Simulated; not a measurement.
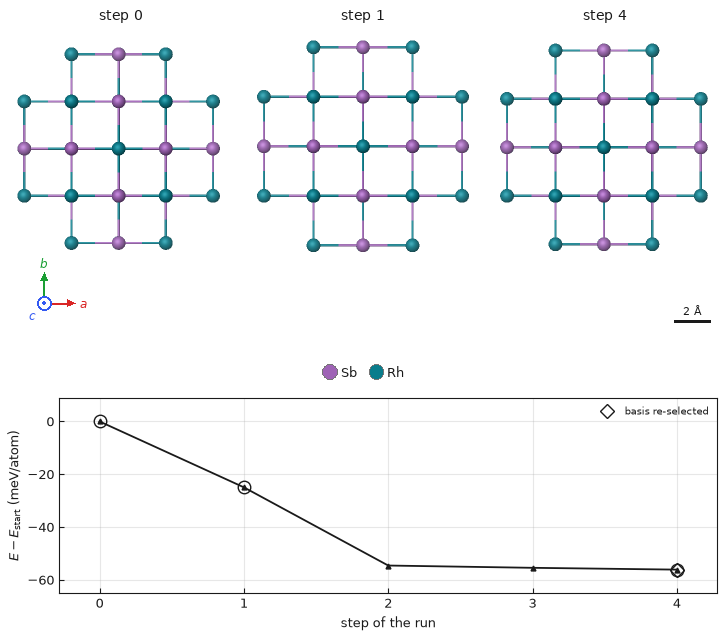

Frames of a relaxation of solid SbRh (built on the rock salt_225 type) (coarse preliminary run), marked on the history of the run. A ball-and-stick model of the conventional cell (4 times the calculation's cell), seen along the c axis. Lengths and directions refer to the drawn axes.

Case: rock salt type (Fm-3m, No. 225).

Computed with DFT PBE, scalar-relativistic, plane waves, PAW.

Input file:
```yaml
crystal:
  lattice:
    - [0.0, 2.6410938071, 2.6410938071]
    - [2.6410938071, 0.0, 2.6410938071]
    - [2.6410938071, 2.6410938071, 0.0]
  atoms:
    - { symbol: Sb, position: [0.0, 0.0, 0.0] }
    - { symbol: Rh, position: [0.5, 0.5, 0.5] }
basis:
  ecutwfc: 420
kpoints:
  mp_grid: { grid: [6, 6, 6] }
hamiltonian:
  xc: pbe
scf:
  occupations: { method: gaussian, width: 0.1 }
  lower_state_search: "off"
output:
  forces: true
  stress: true
  eigenvalues: true
relax:
  adjacent_minimum: "off"
  f_tol: 0.04
  max_steps: 70
  cell: { stress_tol: 0.4 }
```

Run as
```bash
dft run input.yaml --threads 1 --pin off --max-ram 2560MiB --backend cpu --events-out ev --progress --plain --runs-dir out
```

Q: What happens along the run?

A: After 3 accepted moves (4 points after the start) the energy has fallen by 56.1 meV per atom. All forces vanish by symmetry, so only the cell relaxes. Pressure: 12.51 GPa at the start and 0.14 GPa at the end. At 1 point the geometry stayed and the basis and grid were re-selected for the new cell (energy shift of 0.7 meV per atom at most each time). No atom moves by more than 0.005 Å relative to the cell. The drawn cell changes as follows: a = b = c 5.282 → 5.425 Å (+2.7 %); the volume changes by +8.3 %. Among the contacts that change: Sb1–Rh2 2.641 → 2.713 Å. The space group stays Fm-3m (No. 225). Energy changes below include the shifts from bases selected anew. From step 0 to 1: volume +15.6 %, energy −24.9 meV per atom. From step 1 to 4: volume −6.3 %, energy −31.2 meV per atom.

The PBE cell relaxation behind this (2 atoms in its input) needed 4.5 s (wall time) on one thread of Arm Neoverse V2, with a peak memory of 0.3 GiB. The host was shared, and the program was a development build.
